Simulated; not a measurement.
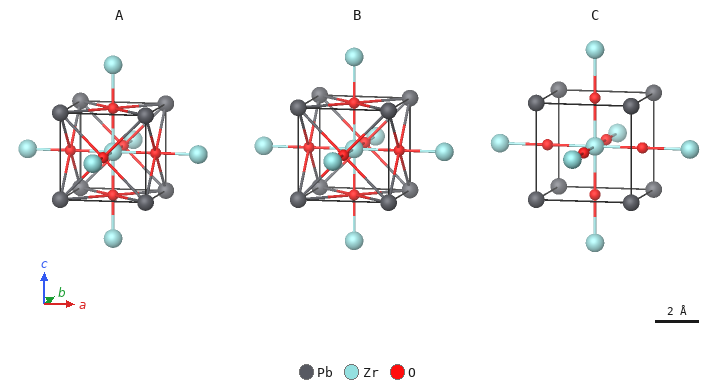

3 geometries from one relaxation of a crystal of ZrPbO3 (built on the cubic perovskite type), in shuffled order. The picture is a ball-and-stick view of the cell of the calculation, seen slightly off an axis.

The calculation used DFT, PBEsol, plane waves, PAW. (plane-wave cutoff 420 eV; k-point mesh 4 × 4 × 4; occupations fermi dirac; smearing width 0.03 eV; no spin polarisation; cell and atoms relaxed; force threshold 0.01 eV/Å; at most 120 steps)

Put them in the order of the run, from the start to the converged end.

Answer. C, B, A. They are steps 0, 1, 7, at +598 meV per atom, +187 meV per atom relative to the last. The atoms keep their places relative to the cell (all moves are under 0.005 Å). Cell: a = b = c 4.608 → 4.142 Å (−10.1 %). Volume −27.4 %. Near-neighbour distances that change, for instance: O–Pb 3.259 → 2.929 Å, O–Zr 2.304 → 2.071 Å. The space group stays Pm-3m (No. 221). Over 5 accepted moves (7 points after the start) the energy falls by 598 meV per atom. All forces vanish by symmetry, so only the cell relaxes. The pressure goes from −26.68 to 0.00 GPa. The SCF was repeated twice at an unchanged geometry on a basis and grid sized afresh for the cell, which shifted the energy by 3.9 meV per atom at most.

Time and hardware: a run of the PBEsol relaxation behind this (5 atoms in its input) took 5.4 s (wall time) on 2 threads of AMD EPYC 7R13 (Zen 3), with a peak memory of 0.52 GiB. Launch command: `dft run input.yaml --threads 2 --pin off --max-ram 29491MiB --backend cpu --events-out ev --progress --plain --runs-dir out`. The host was shared, and the program was a development build.
